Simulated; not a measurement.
Here is a crystal structure:

```cif
data_structure
_symmetry_space_group_name_H-M 'I a -3'
_symmetry_Int_Tables_number 206
_cell_length_a 6.7848
_cell_length_b 6.7848
_cell_length_c 6.7848
_cell_angle_alpha 90.000
_cell_angle_beta 90.000
_cell_angle_gamma 90.000
_cell_volume 312.33
loop_
_atom_site_label
_atom_site_type_symbol
_atom_site_symmetry_multiplicity
_atom_site_Wyckoff_symbol
_atom_site_fract_x
_atom_site_fract_y
_atom_site_fract_z
_atom_site_occupancy
Si1 Si 16 c 0.09943 0.09943 0.09943 1
```

Q: Summarise the structure in words.

A: The element is silicon. It takes space group Ia-3 (No. 206) on a body-centred cubic lattice. The cell holds 16 atoms. Each Si atom is coordinated by four Si in a distorted tetrahedral arrangement at 2.34 to 2.45 Å. The bonds build a three-dimensional framework.

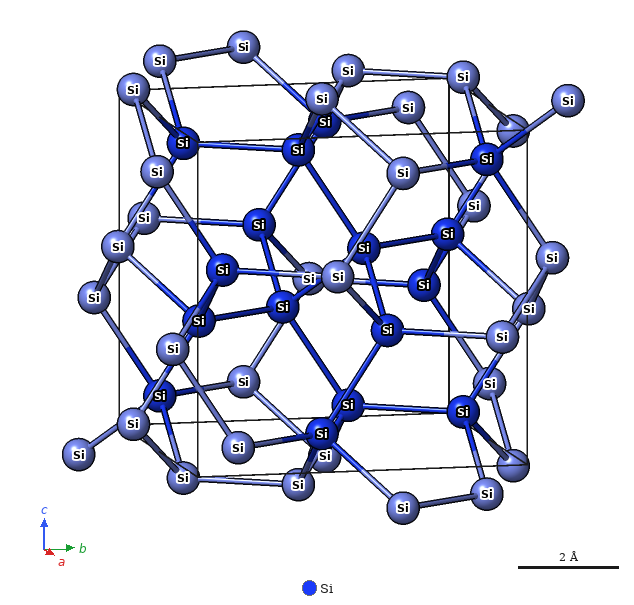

Structure drawing (ball-and-stick), viewed slightly off an axis. The box is the conventional unit cell; atoms on or close to its faces, edges and corners are drawn wherever they repeat. Bonded atoms from the next cells complete the picture, in fainter colours.

Origin of the cell: a structure as deposited in the Crystallography Open Database. Earlier steps of the study may have refined or changed the cell and positions. It went into a calculation with the program.

Timing: the run behind this (8 atoms in its input) took 1.5 s of wall time on 4 threads of Intel Xeon Platinum 8259CL (Skylake/Cascade Lake), with a peak memory of 0.5 GiB. Launch command: `dft run input.yaml --threads 4 --pin off --max-ram 8192MiB --backend cpu --events-out ev --progress --plain --runs-dir out`. The host was shared, and the program was a development build.
